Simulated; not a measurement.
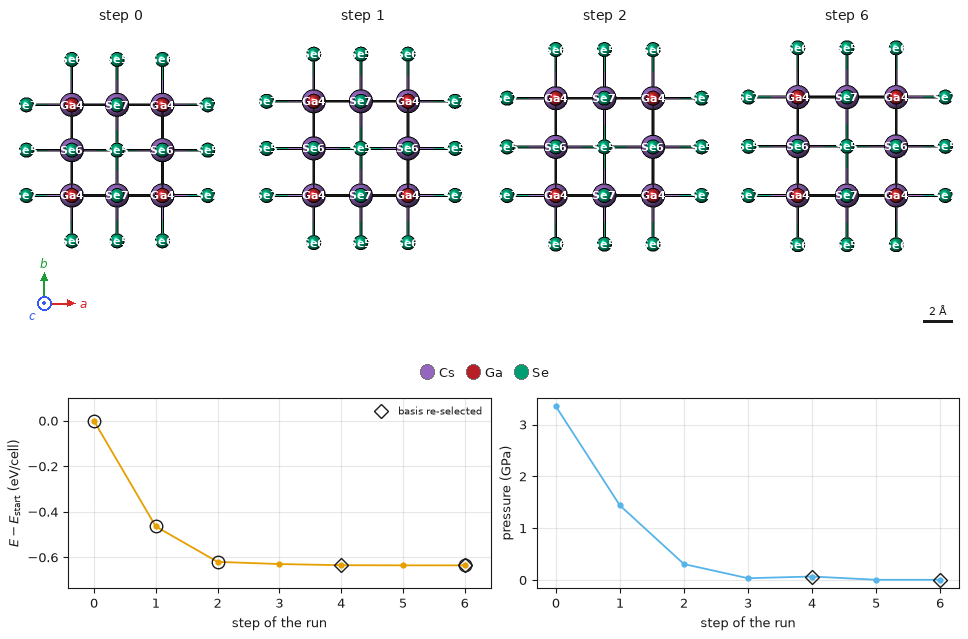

Frames of a relaxation of solid Cs₃GaSe₃ (built on the Ca3PCl3-221 type type), marked on the history of the run. Style: ball-and-stick. Shown: the cell of the calculation, along the c axis.

Level of theory: DFT, PBEsol, plane waves, PAW. Settings: plane-wave cutoff 420 eV; k-point mesh 4 × 4 × 4; occupations fermi dirac; smearing width 0.03 eV; no spin polarisation; cell and atoms relaxed; force threshold 0.01 eV/Å; at most 120 steps.

> Describe the path.

The energy falls by 0.635 eV per cell of the calculation in 4 accepted moves (6 points after the start). All forces vanish by symmetry, so only the cell relaxes. Pressure: 3.35 GPa at the start and 0.01 GPa at the end. At 2 points the geometry stayed and the basis and grid were re-selected for the new cell (energy shift of 5.2 meV per cell of the calculation at most each time). The atoms keep their places relative to the cell (all moves are under 0.005 Å). Cell: a = b = c 6.420 → 6.968 Å (+8.5 %). Volume +27.9 %. Near-neighbour distances that change, for instance: Cs–Ga 3.210 → 3.484 Å, Cs–Se 3.210 → 3.484 Å. The space group stays Pm-3m (No. 221). Cost: 27 s on 4 threads of Arm Neoverse V1, with other jobs on the host, peak memory 0.87 GiB. From step 0 to 1: volume +12.2 %, energy −0.464 eV per cell of the calculation. From step 1 to 2: volume +10.1 %, energy −0.155 eV per cell of the calculation. From step 2 to 6: volume +3.6 %, energy −15.4 meV per cell of the calculation.
